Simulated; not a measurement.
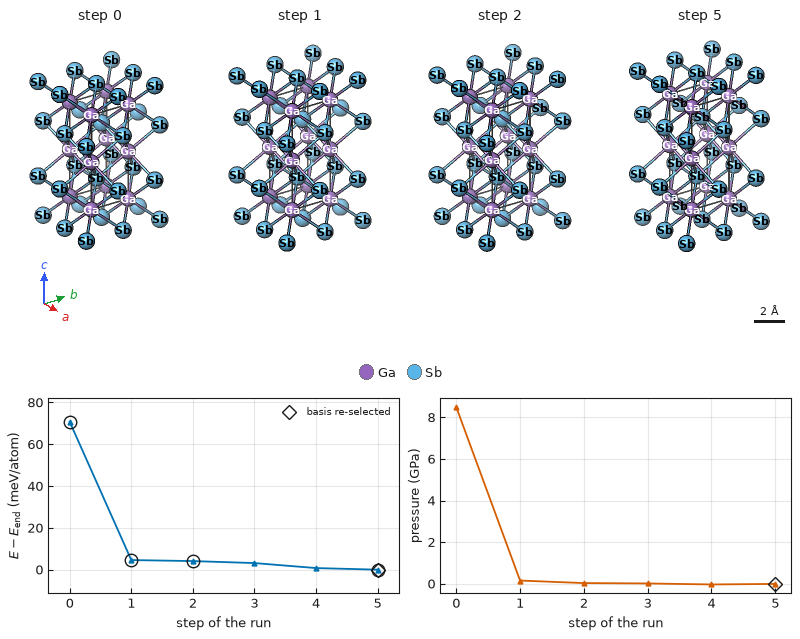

Frames of a relaxation of solid GaSb (a generated structure, set up in P6_3/mmc) (coarse preliminary run), marked on the history of the run. A ball-and-stick model of the cell of the calculation, seen slightly off an axis.

Theory: DFT PBE, scalar-relativistic, plane waves, PAW.

Input
```yaml
crystal:
  lattice:
    - [3.948, 0.0, 0.0]
    - [-1.974, 3.41906829, 0.0]
    - [0.0, 0.0, 6.50468385]
  atoms:
    - { symbol: Ga, position: [0.0, 0.0, 0.0] }
    - { symbol: Ga, position: [0.0, 0.0, 0.5] }
    - { symbol: Sb, position: [0.33333333, 0.66666667, 0.75] }
    - { symbol: Sb, position: [0.66666667, 0.33333333, 0.25] }
basis:
  ecutwfc: 420
kpoints:
  mp_grid: { grid: [6, 6, 4] }
hamiltonian:
  xc: pbe
scf:
  occupations: { method: gaussian, width: 0.1 }
  lower_state_search: "off"
output:
  forces: true
  stress: true
  eigenvalues: true
relax:
  adjacent_minimum: "off"
  f_tol: 0.04
  max_steps: 70
  cell: { stress_tol: 0.4 }
```

Launched with:
```bash
dft run input.yaml --threads 1 --pin off --max-ram 2048MiB --backend cpu --events-out ev --progress --plain --runs-dir out
```

Question: Describe the path.

Answer: The atoms keep their places relative to the cell (all moves are under 0.005 Å). Cell: a = b 3.948 → 4.005 Å (+1.4 %), c 6.505 → 7.078 Å (+8.8 %). Volume +12.0 %. Some distances before and after: Ga1–Sb3 2.800 → 2.911 Å. Bond angles that change, for instance: Ga1–Sb4–Ga2 71.0° → 74.9°, Sb3–Ga2–Sb3 89.7° → 86.9°, Ga1–Sb4–Ga1 89.7° → 86.9°. The space group stays P6_3/mmc (No. 194). The energy falls by 70.7 meV per atom in 4 accepted moves (5 points after the start). All forces vanish by symmetry, so only the cell relaxes. Pressure: 8.49 GPa at the start and −0.01 GPa at the end. The SCF was repeated once at an unchanged geometry on a basis and grid sized afresh for the cell, which shifted the energy by 0.8 meV per atom at most. Energy changes below include the shifts from bases selected anew. From step 0 to 1: volume +12.2 %, energy −66.1 meV per atom. From step 1 to 2: volume +0.1 %, energy −0.5 meV per atom. From step 2 to 5: volume −0.4 %, energy −4.1 meV per atom.

| step | E − E(0), meV/atom | pressure, GPa | volume, Å³/atom | note |
| --- | --- | --- | --- | --- |
| 0 | 0.00 | 8.49 | 21.951 |  |
| 1 | -66.13 | 0.15 | 24.629 |  |
| 2 | -66.61 | 0.03 | 24.663 |  |
| 3 | -67.56 | 0.01 | 24.643 |  |
| 4 | -69.95 | -0.03 | 24.575 |  |
| 5 | -70.72 | -0.01 | 24.575 | same geometry, new basis |

Time and hardware: the PBE cell relaxation behind this (4 atoms in its input) needed 22 s of wall time on one thread of Arm Neoverse V2, with a peak memory of 0.38 GiB. The host was shared, so the time is rough. The program was a development build.
